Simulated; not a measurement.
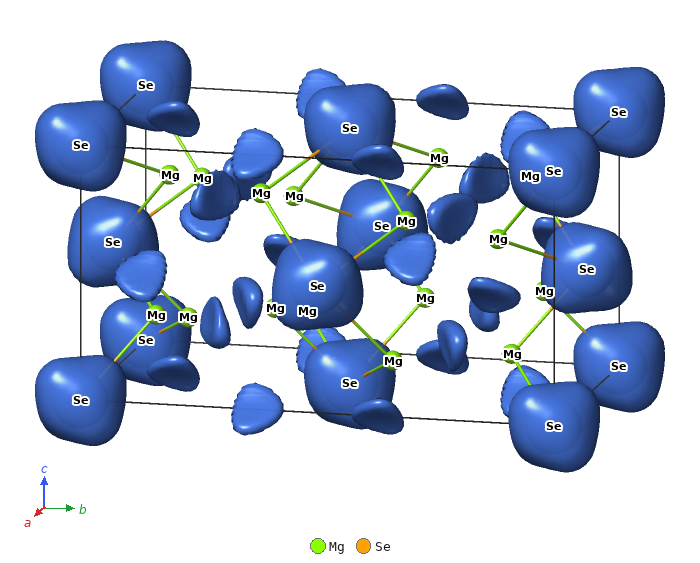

*Mg$_{4}$Se. Isosurface of the ELF at 0.75 (blue), seen slightly off an axis. Only the valence region is drawn (cores and ρ < 0.01 e/Å³ removed). Sticks mark near contacts.*

Space group Ccce; a cell that goes back to a database of computed crystals (as listed there, or changed since), not necessarily the ambient phase; a generated structure, not necessarily the stable one.

Theory: DFT PBE, scalar-relativistic, plane waves, PAW.

```
Mg Se
1.0
     6.52795    0.00000    0.00000
     0.00000   11.69434    0.00000
     0.00000    0.00000    6.26925
Mg Se
16 4
Direct
  0.35504 0.86120 0.81443
  0.85504 0.36120 0.81443
  0.14496 0.63880 0.81443
  0.64496 0.13880 0.81443
  0.35504 0.36120 0.68557
  0.85504 0.86120 0.68557
  0.14496 0.36120 0.18557
  0.64496 0.86120 0.18557
  0.35504 0.63880 0.31443
  0.85504 0.13880 0.31443
  0.35504 0.13880 0.18557
  0.85504 0.63880 0.18557
  0.14496 0.86120 0.31443
  0.64496 0.36120 0.31443
  0.14496 0.13880 0.68557
  0.64496 0.63880 0.68557
  0.00000 0.00000 0.00000
  0.50000 0.50000 0.00000
  0.00000 0.50000 0.50000
  0.50000 0.00000 0.50000
```

### Describe the localisation domains.

The surface consists of four regions wrapped around Se (the valence shell of each) and 16 pockets between the atoms, centred on no nucleus (multi-centre or interstitial), counted in one cell of 20 atoms. Any copies at cell faces, edges or corners count once. Profiles from the grid: Mg–Se (2.72 Å): the ELF is about 0.70 at the midpoint. Mg–Se (3.06 Å): the ELF is about 0.45 at the midpoint.

### Does the calculation make it a metal, or give it a gap?

It is gapless in this calculation (a metal or semimetal).

The PBE cell relaxation behind this (10 atoms in its input) took 3.2 min of wall time on one thread of Intel Xeon Platinum 8488C (Sapphire Rapids), with a peak memory of 0.87 GiB. Launch command: `dft run input.yaml --threads 1 --pin off --max-ram 2560MiB --backend cpu --events-out ev --progress --plain --runs-dir out`. The host was shared, so the time is rough. The program was a development build.
